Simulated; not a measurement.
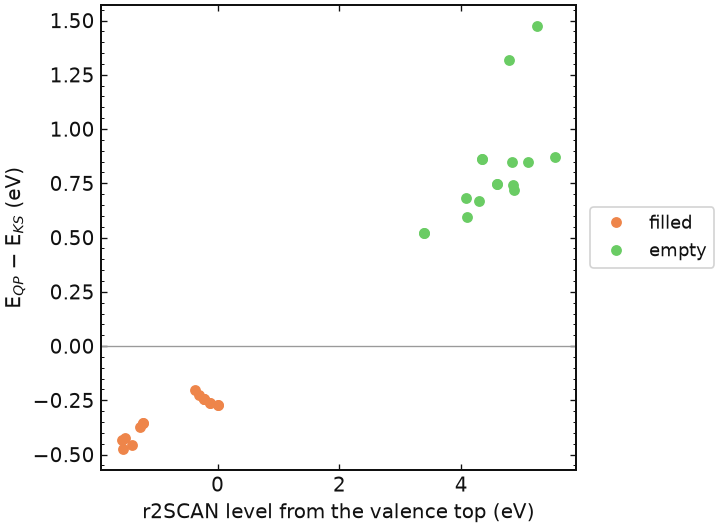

Quasiparticle corrections against the Kohn-Sham levels, at the k points for which they were computed.

Calculation on BaThO3, space group Pm-3m, 5 atoms in the cell, perovskite type; a = 4.48 Å, b = 4.48 Å, c = 4.48 Å, α = 90.00°, β = 90.00°, γ = 90.00°.

Level of theory: G0W0 on DFT r2SCAN, scalar-relativistic, plane waves, PAW, Godby-Needs plasmon pole, no spin polarisation, 4×4×4 k mesh, 500 eV cutoff.

Q: What are the Kohn-Sham and quasiparticle gaps on the mesh?

A: The gap on the mesh goes from 3.38 eV in r2SCAN to 4.18 eV, an opening of 0.80 eV.

Q: How is the correction shared between the two band edges?

A: The valence top moves by −0.27 eV and the conduction bottom by +0.52 eV.

Q: Would a rigid shift of the empty bands (a scissor) do within 3 eV of the edges?

A: A rigid shift fails: within 3 eV of the edges the corrections spread by 0.3 eV among the filled and 1.0 eV among the empty levels.

These values hold for 338 empty bands and a screening cutoff of 140 eV on this mesh, not for the basis limit. Spin-orbit coupling is left out, which matters for Th.

Cost: the run behind this (5 atoms in its input) needed 50 s of wall time on 8 threads of Arm Neoverse V1, with a peak memory of 2.2 GiB. Command: `dft run input.yaml --threads 8 --pin off --max-ram 12288MiB --backend cpu --events-out ev --progress --plain --runs-dir out`. The host was shared, and the program was a development build.
